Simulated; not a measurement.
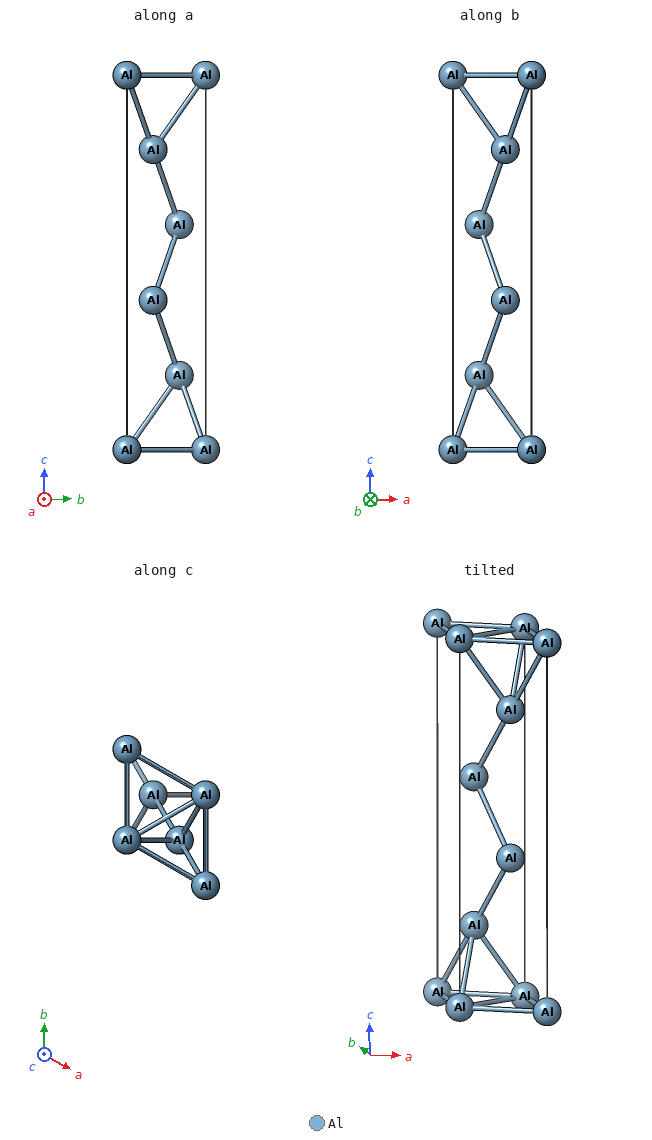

Ball-and-stick drawing of the structure, looking along the a axis, along the b axis, along the c axis and slightly off an axis. The edges of the unit cell are marked.

Lattice parameters: a = 2.852 Å, b = 2.852 Å, c = 11.763 Å, α = 89.93°, β = 90.07°, γ = 120.03°. Put a along x and b in the xy plane.

Q: Give the atomic positions as a POSCAR file, with free fractional coordinates to two decimals.

A:
```
Al
1.0
     2.852    0.000    0.000
    -1.427    2.469    0.000
    -0.015    0.008   11.763
Al
5
Direct
  0.67 0.33 0.80
  0.00 0.00 0.00
  0.33 0.67 0.20
  0.67 0.33 0.40
  0.33 0.67 0.60
```

The structure comes from a structure type filled with this element by a generator (whether the element takes this form wasn't checked). It was relaxed with DFT PBE, scalar-relativistic, plane waves, PAW.

Cost: the PBE cell relaxation behind this (5 atoms in its input) took 1.8 min of wall time on one thread of Arm Neoverse V1, with a peak memory of 0.55 GiB. The host was shared with other jobs. The program was a development build.
